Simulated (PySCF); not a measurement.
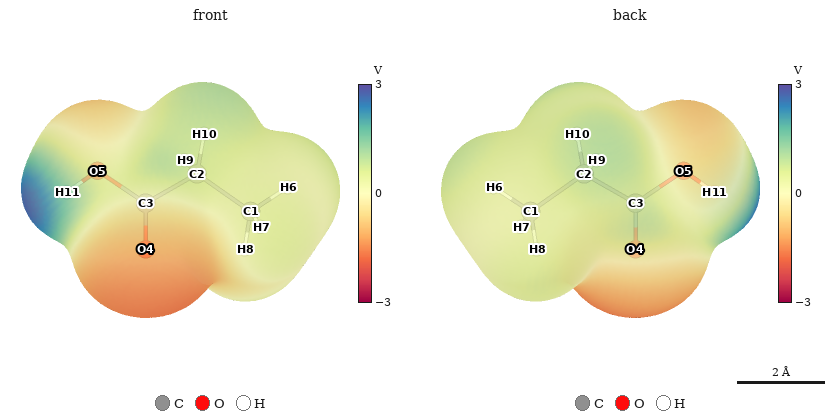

C3H6O2 (Propanoic Acid). The electrostatic potential painted on the density surface at 0.002 e/bohr³, seen from the front and from behind; red is negative and blue positive.

Geometry: PBE0-D3(BJ)/def2-TZVP.

These are results of PySCF 2.14.0, PBE0/pcSseg-2, SCF density, gas phase, non-relativistic, not measurements.

```json
{"atom": "C", "x (Å)": "-1.3227", "y (Å)": "0.1971", "z (Å)": "0.7863"}
{"atom": "C", "x (Å)": "-0.0367", "y (Å)": "-0.5266", "z (Å)": "0.4485"}
{"atom": "C", "x (Å)": "0.8755", "y (Å)": "0.2767", "z (Å)": "-0.4323"}
{"atom": "O", "x (Å)": "0.7083", "y (Å)": "1.4171", "z (Å)": "-0.7682"}
{"atom": "O", "x (Å)": "1.9512", "y (Å)": "-0.4372", "z (Å)": "-0.8141"}
{"atom": "H", "x (Å)": "-1.9127", "y (Å)": "-0.3837", "z (Å)": "1.4971"}
{"atom": "H", "x (Å)": "-1.1155", "y (Å)": "1.1742", "z (Å)": "1.2238"}
{"atom": "H", "x (Å)": "-1.9271", "y (Å)": "0.3614", "z (Å)": "-0.1070"}
{"atom": "H", "x (Å)": "-0.2219", "y (Å)": "-1.4823", "z (Å)": "-0.0503"}
{"atom": "H", "x (Å)": "0.5323", "y (Å)": "-0.7759", "z (Å)": "1.3506"}
{"atom": "H", "x (Å)": "2.4908", "y (Å)": "0.1507", "z (Å)": "-1.3609"}
```

**Where is the surface potential most negative and most positive?**

The most negative region (about −1.6 V) lies over O4, the most positive (about +2.7 V) over H11. O4 is a likely acceptor of a hydrogen bond.

Time and hardware: the PBE0/pcSseg-2 NMR shielding run behind this (11 atoms in its input) took 24 s on one thread of Arm Neoverse V2, with a peak memory of 1.1 GiB. The host was shared, so the time is rough.
